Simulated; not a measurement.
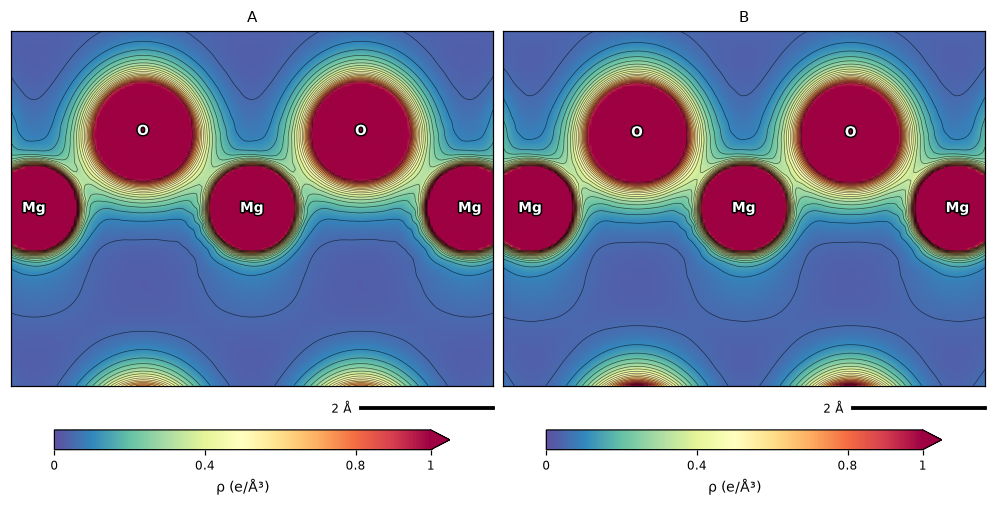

MgO. The valence charge density (pseudo) of two cells that differ in size, on the (11̄0) plane of each (indices in the axes of the calculation cell), at one length scale and on one colour scale: A has 12.8 Å³ an atom and B 12.0.

Level of theory: Kohn-Sham DFT of a periodic cell, PBEsol, built-in PAW.

The density is the valence pseudo-density of a PAW calculation; it isn't the true density close to the nuclei.

The larger cell:

```yaml
crystal:
  lattice:
    - [0.00000, 2.33651, 2.33651]
    - [2.33651, 0.00000, 2.33651]
    - [2.33651, 2.33651, 0.00000]
  atoms:
    - { symbol: Mg, position: [0.50000, 0.50000, 0.50000] }
    - { symbol: O, position: [0.75000, 0.75000, 0.75000] }
```

The smaller cell: a = 3.240 Å, b = 3.240 Å, c = 3.240 Å, α = 60.00°, β = 60.00°, γ = 60.00°.

What does the compression do to the bonding and the properties?

From the larger cell to the smaller, the shortest Mg–O contact goes from 2.02 to 1.98 Å, and the density at its midpoint from 0.41 to 0.44 e/Å³; the pressure goes from −7 to −0.5 GPa; the Kohn–Sham gap goes from 3.1 eV to 3.5 eV.

Two timed runs behind this (PBEsol single point; inputs of 2 atoms) needed 1.1 s of wall time each, on 2 threads of Intel Xeon at 2.7 GHz. Launch command: `dft run input.yaml --threads 2 --pin off --max-ram 5632MiB --backend cpu --events-out ev --progress --plain --runs-dir out`. The hosts were shared with other jobs. The program was a development build.
